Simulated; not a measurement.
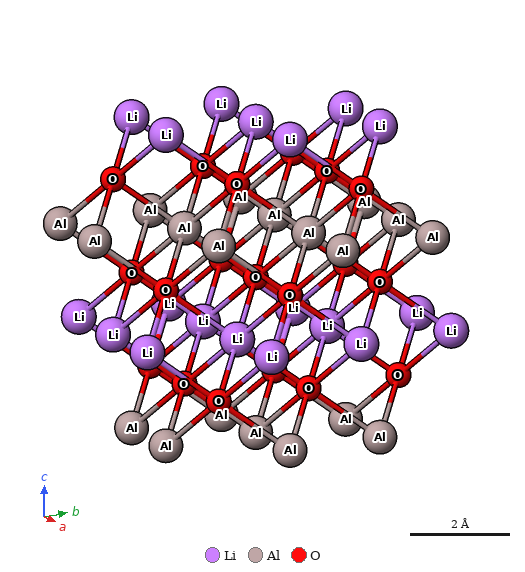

Starting structure of a crystal of LiAlO2 (a generated structure, set up in R-3m). Style: ball-and-stick. Shown: the atoms within 4.2 Å of the atom that moves most (axes of the conventional cell (3 times the calculation's cell)), slightly off an axis. Lengths and directions refer to the drawn axes.

Theory: DFT, PBE, plane waves, PAW.

Input file:
```yaml
crystal:
  lattice:
    - [1.2952686558, 0.7478237071, 4.2303297155]
    - [-1.2952686558, 0.7478237071, 4.2303297155]
    - [0.0, -1.4956474142, 4.2303297155]
  atoms:
    - { symbol: Li, position: [1.0, 0.0, 0.0] }
    - { symbol: Al, position: [0.5, 0.5, 0.5] }
    - { symbol: O, position: [0.25, 0.25, 0.25] }
    - { symbol: O, position: [0.75, 0.75, 0.75] }
kpoints:
  mp_grid: { grid: [10, 10, 10] }
hamiltonian:
  xc: pbe
scf:
  occupations: { method: fermi_dirac, width: 0.02 }
relax:
  f_tol: 0.005
  cell: {}
output:
  write_density: true
  write_potential: true
  elf: true
  volumetric_format: npy
```

Run as
```bash
dft run input.yaml --threads 2 --pin off --max-ram 2211MiB --backend cpu --events-out ev --progress --plain --runs-dir out
```

Where does the relaxation end?

The energy falls by 1.628 eV per cell of the calculation in 9 accepted moves (12 points after the start). The largest force component goes from 1.8 to 0.00021 eV/Å. Pressure: 69.89 GPa at the start and 0.01 GPa at the end. At 3 points the geometry stayed and the basis and grid were re-selected for the new cell (energy shift of 0.158 eV per cell of the calculation at most each time). The largest moves relative to the cell, 0.17 Å, are those of O3 and O4. O4 goes along +c. Li and Al stay in place. The drawn cell changes as follows: a = b 2.591 → 2.826 Å (+9.1 %), c 12.691 → 14.349 Å (+13.1 %); the volume changes by +34.5 %. Among the contacts that change: Li1–O3 1.832 → 2.125 Å, Al2–O3 1.832 → 1.929 Å. Bond angles that change, for instance: Li1–O4–Al2 180.0° → 172.4°, Li1–O4–Li1 90.0° → 83.3°, O3–Li1–O4 90.0° → 96.7°. The space group stays R-3m (No. 166).

The structure at the end:

```
Li Al O
1.0
     1.41279    0.81567    4.78303
    -1.41279    0.81567    4.78303
     0.00000   -1.63135    4.78303
Li Al O
1 1 2
Direct
  0.00000 0.00000 0.00000
  0.50000 0.50000 0.50000
  0.23840 0.23840 0.23840
  0.76160 0.76160 0.76160
```

The end point in the same view:

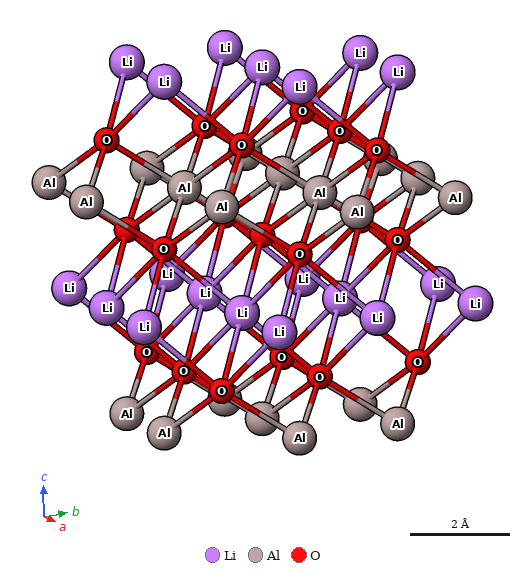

Run time: the PBE relaxation behind this (4 atoms in its input) took 39 s of wall time on 2 threads of Arm Neoverse N1. The host was shared, so the time is rough. The program was a development build.
